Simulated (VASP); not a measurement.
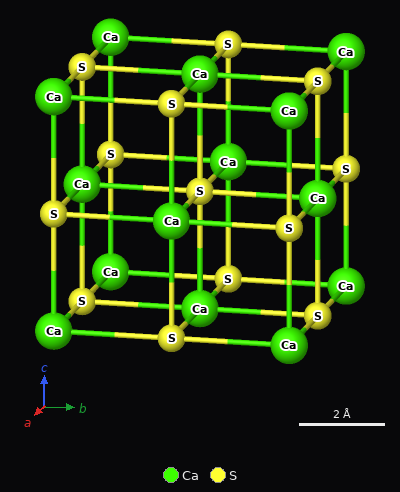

*The structure as given in the input (ball-and-stick view of the cell 4 times as large as that of the calculation, set on its symmetry axes, seen slightly off an axis).*

Potential calculation, with input and output: CaS

- system: CaS (Fm-3m, 2 atoms in the cell)
- method: Kohn-Sham DFT of a periodic cell, PBE, VASP PAW PBE potentials, recommended, no spin polarisation (VASP 6.6.1)

The structure was built on a prototype by a generator; it need not be a known phase.

INCAR:
```
SYSTEM = CaS
  PREC = Accurate
  ENCUT = 700
  EDIFF = 1E-6
  ISMEAR = 0
  SIGMA = 0.02
  LREAL = .False.
  LASPH = .True.
  NELM = 60
  ALGO = Fast
  ISIF = 2
  LWAVE = .False.
  LCHARG = .True.
  GGA = PE
  LVHAR = .True.
```

KPOINTS:
```
Automatic mesh
0
Gamma
  8 8 8
  0 0 0
```

POSCAR:
```
CaS                                     
1.0
   -0.0000000000      2.8591058726      2.8591058726
    2.8591058726      0.0000000000      2.8591058726
    2.8591058726      2.8591058726     -0.0000000000
  Ca              S             
     1     1
Direct
     0.0000000000000000    0.0000000000000000    0.0000000000000000
     0.5000000000000000    0.5000000000000000    0.5000000000000000
```

Hardware: 1 thread of Intel Xeon (Granite Rapids), 64 GiB of memory available, shared host.

Command:
```bash
cat potpaw_PBE.64/Ca_sv/POTCAR potpaw_PBE.64/S/POTCAR > POTCAR
mpirun -np 1 vasp_std > vasp.out
```

OSZICAR:
```
N       E                     dE             d eps       ncg     rms          rms(c)
DAV:   1     0.126263026365E+03    0.12626E+03   -0.91161E+03   696   0.155E+03
DAV:   2    -0.369836564126E+01   -0.12996E+03   -0.12444E+03   776   0.322E+02
DAV:   3    -0.102116002471E+02   -0.65132E+01   -0.64365E+01   904   0.670E+01
DAV:   4    -0.106218207617E+02   -0.41022E+00   -0.40982E+00  1240   0.143E+01
DAV:   5    -0.106242283095E+02   -0.24075E-02   -0.24073E-02   900   0.116E+00    0.503E+00
RMM:   6    -0.103569176787E+02    0.26731E+00   -0.56507E-01   856   0.373E+00    0.335E+00
RMM:   7    -0.103603759177E+02   -0.34582E-02   -0.41609E-01   928   0.359E+00    0.179E+00
RMM:   8    -0.103701120787E+02   -0.97362E-02   -0.10973E-01   866   0.237E+00    0.752E-01
RMM:   9    -0.103634068603E+02    0.67052E-02   -0.39199E-02   955   0.115E+00    0.198E-01
RMM:  10    -0.103650236969E+02   -0.16168E-02   -0.16072E-02  1078   0.588E-01    0.135E-01
RMM:  11    -0.103655276976E+02   -0.50400E-03   -0.44504E-03  1127   0.270E-01    0.158E-01
RMM:  12    -0.103660124751E+02   -0.48478E-03   -0.19722E-03  1061   0.183E-01    0.186E-01
RMM:  13    -0.103657748114E+02    0.23766E-03   -0.10246E-03  1031   0.162E-01    0.174E-01
RMM:  14    -0.103658916113E+02   -0.11680E-03   -0.36776E-04  1076   0.965E-02    0.195E-01
RMM:  15    -0.103659145421E+02   -0.22931E-04   -0.14476E-04  1083   0.526E-02    0.202E-01
RMM:  16    -0.103658311365E+02    0.83406E-04   -0.77638E-05   993   0.498E-02    0.186E-01
RMM:  17    -0.103658883002E+02   -0.57164E-04   -0.35692E-05   995   0.384E-02    0.203E-01
RMM:  18    -0.103658404426E+02    0.47858E-04   -0.16365E-05  1010   0.305E-02    0.187E-01
RMM:  19    -0.103657466581E+02    0.93784E-04   -0.70208E-05  1151   0.707E-02    0.139E-01
RMM:  20    -0.103656965109E+02    0.50147E-04   -0.56832E-05  1196   0.700E-02    0.855E-02
RMM:  21    -0.103656747979E+02    0.21713E-04   -0.48548E-05  1100   0.609E-02    0.333E-02
RMM:  22    -0.103656752563E+02   -0.45840E-06   -0.45772E-05  1096   0.592E-02    0.122E-02
RMM:  23    -0.103656805817E+02   -0.53254E-05   -0.19041E-05   989   0.315E-02    0.276E-02
RMM:  24    -0.103656796803E+02    0.90146E-06   -0.30079E-06   690   0.140E-02
   1 F= -.10365680E+02 E0= -.10365680E+02  d E =-.468145E-24
```

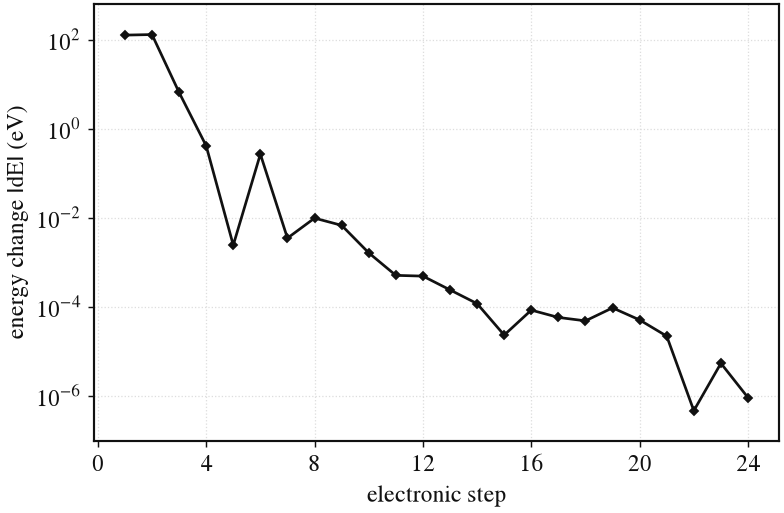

*Convergence of the self-consistent field: energy change |dE| against the electronic step.*

It takes 24 electronic steps. The density is held fixed in the first few steps, and dE rises again when its update begins.

Parts of OUTCAR:
```
SYSTEM = CaS
   PREC = Accurate
   ENCUT = 700
   EDIFF = 1E-6
   ISMEAR = 0
   LREAL = .False.
   LASPH = .True.
   NELM = 60
   ISIF = 2
   GGA = PE

 ion  position               nearest neighbor table
   1  0.000  0.000  0.000-   2 2.86   2 2.86   2 2.86   2 2.86   2 2.86   2 2.86
   2  0.500  0.500  0.500-   1 2.86   1 2.86   1 2.86   1 2.86   1 2.86   1 2.86

  LATTYP: Found a face centered cubic cell.
 ALAT       =     5.7182117452

  Lattice vectors:

 A1 = (   0.0000000000,   2.8591058726,   2.8591058726)
 A2 = (   2.8591058726,   0.0000000000,   2.8591058726)
 A3 = (   2.8591058726,   2.8591058726,   0.0000000000)

Analysis of symmetry for initial positions (statically):
=====================================================================
 Subroutine PRICEL returns:
 Original cell was already a primitive cell.

 Routine SETGRP: Setting up the symmetry group for a
 face centered cubic supercell.

 Subroutine GETGRP returns: Found 48 space group operations
 (whereof 48 operations were pure point group operations)
 out of a pool of 48 trial point group operations.

The static configuration has the point symmetry O_h .

Analysis of symmetry for dynamics (positions and initial velocities):
=====================================================================
 Subroutine PRICEL returns:
 Original cell was already a primitive cell.

 Routine SETGRP: Setting up the symmetry group for a
 face centered cubic supercell.

 Subroutine GETGRP returns: Found 48 space group operations
 (whereof 48 operations were pure point group operations)
 out of a pool of 48 trial point group operations.

The dynamic configuration has the point symmetry O_h .

 Subroutine INISYM returns: Found 48 space group operations
 (whereof 48 operations are pure point group operations),
 and found     1 'primitive' translations

----------------------------------------------------------------------------------------

                                     Primitive cell

  volume of cell :      46.7434

  direct lattice vectors                    reciprocal lattice vectors
     0.000000000  2.859105873  2.859105873    -0.174879848  0.174879848  0.174879848
     2.859105873  0.000000000  2.859105873     0.174879848 -0.174879848  0.174879848
     2.859105873  2.859105873  0.000000000     0.174879848  0.174879848 -0.174879848

  length of vectors
     4.043386301  4.043386301  4.043386301     0.302900782  0.302900782  0.302900782

  position of ions in fractional coordinates (direct lattice)
     0.000000000  0.000000000  0.000000000
     0.500000000  0.500000000  0.500000000

  ion indices of the primitive-cell ions
   primitive index   ion index
                 1           1
                 2           2

----------------------------------------------------------------------------------------

 KPOINTS: Automatic mesh

Automatic generation of k-mesh.
 Grid dimensions read from file:
 generate k-points for:    8    8    8

 Generating k-lattice:

  Cartesian coordinates                     Fractional coordinates (reciprocal lattice)
    -0.021859981  0.021859981  0.021859981     0.125000000  0.000000000  0.000000000
     0.021859981 -0.021859981  0.021859981     0.000000000  0.125000000  0.000000000
     0.021859981  0.021859981 -0.021859981     0.000000000  0.000000000  0.125000000

  Length of vectors
     0.037862598  0.037862598  0.037862598

  Shift w.r.t. Gamma in fractional coordinates (k-lattice)
     0.000000000  0.000000000  0.000000000

 Subroutine IBZKPT returns following result:
 ===========================================

 Found     29 irreducible k-points:

 Following reciprocal coordinates:
            Coordinates               Weight
  0.000000  0.000000  0.000000      1.000000
  0.125000  0.000000  0.000000      8.000000
  0.250000  0.000000  0.000000      8.000000
  0.375000  0.000000  0.000000      8.000000
  0.500000  0.000000  0.000000      4.000000
  0.125000  0.125000  0.000000      6.000000
  0.250000  0.125000  0.000000     24.000000
  0.375000  0.125000  0.000000     24.000000
  0.500000  0.125000  0.000000     24.000000
 -0.375000  0.125000  0.000000     24.000000
 -0.250000  0.125000  0.000000     24.000000
 -0.125000  0.125000  0.000000     12.000000
  0.250000  0.250000  0.000000      6.000000
  0.375000  0.250000  0.000000     24.000000
  0.500000  0.250000  0.000000     24.000000
 -0.375000  0.250000  0.000000     24.000000
 -0.250000  0.250000  0.000000     12.000000
  0.375000  0.375000  0.000000      6.000000
  0.500000  0.375000  0.000000     24.000000
 -0.375000  0.375000  0.000000     12.000000
  0.500000  0.500000  0.000000      3.000000
  0.375000  0.250000  0.125000     24.000000
  0.500000  0.250000  0.125000     48.000000
 -0.375000  0.250000  0.125000     24.000000
 [... further k-points ...]
   k-points           NKPTS =     29   k-points in BZ     NKDIM =     29   number of bands    NBANDS=     12
   number of dos      NEDOS =    301   number of ions     NIONS =      2
   total plane-waves  NPLWV =  46656
   dimension x,y,z NGX =    36 NGY =   36 NGZ =   36
   dimension x,y,z NGXF=    72 NGYF=   72 NGZF=   72
   ions per type =               1   1
   NGX,Y,Z   is equivalent  to a cutoff of  14.80, 14.80, 14.80 a.u.
   NGXF,Y,Z  is equivalent  to a cutoff of  29.60, 29.60, 29.60 a.u.
 SYSTEM =  CaS
   PREC   = accura    normal or accurate (medium, high low for compatibility)
   ISTART =      0    job   : 0-new  1-cont  2-samecut
   ICHARG =      2    charge: 1-file 2-atom 10-const
   ISPIN  =      1    spin polarized calculation?
   LNONCOLLINEAR =      F non collinear calculations
   LSORBIT =      F    spin-orbit coupling
   LASPH  =      T    aspherical Exc in radial PAW
   ENCUT  =  700.0 eV  51.45 Ry    7.17 a.u.   8.72  8.72  8.72*2*pi/ulx,y,z
   NELM   =     60;   NELMIN=  2; NELMDL= -5     # of ELM steps
   EDIFF  = 0.1E-05   stopping-criterion for ELM
   LREAL  =      F    real-space projection
   EDIFFG = 0.1E-04   stopping-criterion for IOM
   NSW    =      0    number of steps for IOM
   IBRION =     -1    ionic relax: 0-MD 1-quasi-New 2-CG
   NFREE  =      0    steps in history (QN), initial steepest desc. (CG)
   ISIF   =      2    stress and relaxation
   ISYM   =      2    0-nonsym 1-usesym 2-fastsym
   POTIM  = 0.5000    time-step for ionic-motion
   TEBEG  =    0.0;   TEEND  =   0.0 temperature during run
   PSTRESS=    0.0 pullay stress
   NELECT =      16.0000    total number of electrons
   NUPDOWN=      -1.0000    fix difference up-down
   EMIN   =  10.00;   EMAX   =-10.00  energy-range for DOS
   EFERMI =   0.00;   METHOD = LEGACY
   ISMEAR =     0;   SIGMA  =   0.02  broadening in eV -4-tet -1-fermi 0-gaus
   EFERMI_NEDOS =   21; number of points for ismear=-14 and -15
   IALGO  =     68    algorithm
   IMIX   =      4    mixing-type and parameters
     AMIX     =   0.40;   BMIX     =  1.00
     AMIX_MAG =   1.60;   BMIX_MAG =  1.00
  volume/ion in A,a.u.               =      23.37       157.72
  Fermi-wavevector in a.u.,A,eV,Ry     =   1.145182  2.164081 17.843255  1.311442
  Thomas-Fermi vector in A             =   2.281872
   LORBIT       =      0    0 simple, 1 ext, 2 COOP (PROOUT), +10 PAW based schemes
   GGA     = PE    functional components
   LHFCALC =     F    Hartree Fock is set to
   AEXX    =    0.0000 exact exchange contribution
   IVDW    =     0    specifies the selected vdW correction
   LEPSILON=     F    determine dielectric tensor
   LRPA    =     F    only Hartree local field effects (RPA)
 non-spin polarized calculation
 RMM-DIIS sequential band-by-band and
 Gauss-broadening in eV      SIGMA  =   0.02
  energy-cutoff  :      700.00
  volume of cell :       46.74
 maximum number of plane-waves:      1989
   NGX = 17   NGY = 17   NGZ = 17

 number of electron      16.0000000 magnetization

 Free energy of the ion-electron system (eV)
  ---------------------------------------------------
  ext. energy  EPLUGINS =         0.00000000
  ---------------------------------------------------
  free energy    TOTEN  =       -10.36567968 eV

  energy without entropy =      -10.36567968  energy(sigma->0) =      -10.36567968

 E-fermi :   2.7772     XC(G=0):  -9.2625     alpha+bet :-10.7788

 val. band max:        2.6409794587   @ k =   0.0000   0.0000   0.0000
 cond. band min:       5.0265928190   @ k =   0.5000   0.5000   0.0000
 fundamental gap:      2.3856133603
 Fermi energy:         2.7772099597

 k-point     1 :       0.0000    0.0000    0.0000
  band No.  band energies     occupation
      1     -36.5954      2.00000
      2     -17.5746      2.00000
      3     -17.5746      2.00000
      4     -17.5746      2.00000
      5      -8.6446      2.00000
      6       2.6410      2.00000
      7       2.6410      2.00000
      8       2.6410      2.00000
      9       6.7143      0.00000
     10       6.8085      0.00000
     11       6.8085      0.00000
     12       6.8085      0.00000

 k-point     2 :       0.1250    0.0000    0.0000
  band No.  band energies     occupation
      1     -36.5939      2.00000
      2     -17.5984      2.00000
      3     -17.5765      2.00000
      4     -17.5765      2.00000
      5      -8.5401      2.00000
      6       1.9889      2.00000
      7       2.4216      2.00000
      8       2.4216      2.00000
      9       6.7897      0.00000
     10       7.0332      0.00000
     11       7.0332      0.00000
     12       7.4923      0.00000

 k-point     3 :       0.2500    0.0000    0.0000
  band No.  band energies     occupation
      1     -36.5901      2.00000
      2     -17.6548      2.00000
      3     -17.5809      2.00000
      4     -17.5809      2.00000
      5      -8.2752      2.00000
      6       0.8412      2.00000
      7       1.9880      2.00000
      8       1.9880      2.00000
      9       6.9161      0.00000
     10       7.6029      0.00000
     11       7.6029      0.00000
     12       8.8134      0.00000

 k-point     4 :       0.3750    0.0000    0.0000
  band No.  band energies     occupation
      1     -36.5863      2.00000
      2     -17.7098      2.00000
      3     -17.5854      2.00000
      4     -17.5854      2.00000
      5      -7.9874      2.00000
      6      -0.0659      2.00000
      7       1.6376      2.00000
      8       1.6376      2.00000
      9       7.3435      0.00000
     10       8.3569      0.00000
     11       8.3569      0.00000
     12       9.1739      0.00000

 k-point     5 :       0.5000    0.0000    0.0000
  band No.  band energies     occupation
      1     -36.5848      2.00000
      2     -17.7322      2.00000
      3     -17.5872      2.00000
      4     -17.5872      2.00000
      5      -7.8597      2.00000
      6      -0.4081      2.00000
      7       1.5088      2.00000
      8       1.5088      2.00000
      9       7.8372      0.00000
     10       8.6639      0.00000
     11       8.8014      0.00000
     12       8.8014      0.00000

 [... the levels of 18 k-points are left out ...]

 k-point    24 :      -0.3750    0.2500    0.1250
  band No.  band energies     occupation
      1     -36.5831      2.00000
      2     -17.7032      2.00000
      3     -17.6217      2.00000
      4     -17.5995      2.00000
      5      -7.8911      2.00000
      6       0.0487      2.00000
      7       1.1700      2.00000
      8       1.4964      2.00000
      9       7.6067      0.00000
     10       7.9251      0.00000
     11       9.0443      0.00000
     12       9.3467      0.00000

 [... further k-points ...]

------------------------ aborting loop because EDIFF is reached ----------------------------------------

  FORCE on cell =-STRESS in cart. coord.  units (eV):
  Direction    XX          YY          ZZ          XY          YZ          ZX
  --------------------------------------------------------------------------------------
  -------------------------------------------------------------------------------------
  Total        0.0051963      0.0051963      0.0051963      0.0000000      0.0000000      0.0000000
  in kB        0.1781073      0.1781073      0.1781073      0.0000000      0.0000000      0.0000000
  external PRESSURE =       0.1781073 kB  Pullay stress =       0.0000000 kB

 VOLUME and BASIS-vectors are now :
 -----------------------------------------------------------------------------
  energy-cutoff  :      700.00
  volume of cell :       46.74
      direct lattice vectors                 reciprocal lattice vectors
     0.000000000  2.859105873  2.859105873    -0.174879848  0.174879848  0.174879848
     2.859105873  0.000000000  2.859105873     0.174879848 -0.174879848  0.174879848
     2.859105873  2.859105873  0.000000000     0.174879848  0.174879848 -0.174879848

 POSITION                                       TOTAL-FORCE (eV/Angst)
 -----------------------------------------------------------------------------------
      0.00000      0.00000      0.00000        -0.000000     -0.000000     -0.000000
      2.85911      2.85911      2.85911         0.000000      0.000000      0.000000
 -----------------------------------------------------------------------------------
    total drift:                                0.000000      0.000000      0.000000

  FREE ENERGIE OF THE ION-ELECTRON SYSTEM (eV)
  ---------------------------------------------------
  free  energy   TOTEN  =       -10.3656796803 eV

  energy  without entropy=      -10.3656796803  energy(sigma->0) =      -10.36567968
```

CONTCAR:
```
CaS
   1.00000000000000
     0.0000000000000000    2.8591058725999998    2.8591058725999998
     2.8591058725999998    0.0000000000000000    2.8591058725999998
     2.8591058725999998    2.8591058725999998    0.0000000000000000
  Ca              S
     1     1
Direct
     0.0000000000000000    0.0000000000000000    0.0000000000000000
     0.5000000000000000    0.5000000000000000    0.5000000000000000

  0.00000000E+00  0.00000000E+00  0.00000000E+00
  0.00000000E+00  0.00000000E+00  0.00000000E+00
```

Results in brief:

- outcome: converged
- space group (tolerance 0.01 Å): Fm-3m (225)
- electrons treated: 16
- free energy: −10.3657 eV
- Fermi energy of the self-consistent step: 2.777 eV
- gap on the k-point mesh: 2.39 eV
- pressure: 0.02 GPa
- largest force (length of the vector): under 0.001 eV/Å
- wall time: 24 s
- peak memory: 0.22 GiB
